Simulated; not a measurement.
Ge

```yaml
crystal:
  lattice:
    - [2.83687, -2.83687, 0.00000]
    - [2.83687, 2.83687, 0.00000]
    - [0.00000, 0.00000, 5.44680]
  atoms:
    - { symbol: Ge, position: [0.00000, 0.00000, 0.00000] }
    - { symbol: Ge, position: [0.50000, 0.50000, 0.50000] }
    - { symbol: Ge, position: [0.00000, 0.50000, 0.25000] }
    - { symbol: Ge, position: [0.50000, 0.00000, 0.75000] }
```

Space group I4₁/amd; started from the diamond prototype, which need not be the ambient phase; changed on purpose from its base cell (uniaxial z strain -4.0%); computed pressure about 4 GPa in this cell.

Level of theory: DFT, HSE06, plane waves, PAW.

What can the converged valence pseudo-density and electron localisation function tell about the bonding?

Answer. Ge–Ge (2.42 Å): ρ is about 0.54 e/Å³ halfway; the ELF peaks at about 0.80 between the atoms; localised, covalent bonding.

Does the calculation give a band gap?

Answer. It is gapped, with a Kohn–Sham gap of 0.63 eV at the computed k-points (the band edges may lie off the mesh, which would make the gap smaller).

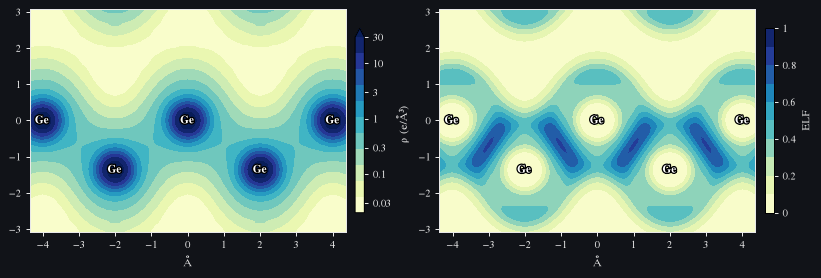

Computed valence pseudo-density and electron localisation function on the (010) plane of the conventional cell, in this order. 

Run time: the HSE06 single point behind this (2 atoms in its input) took 24 s on one NVIDIA H100 GPU, with 2 threads of AMD EPYC 7R13 (Zen 3). The host was shared, and the program was a development build.
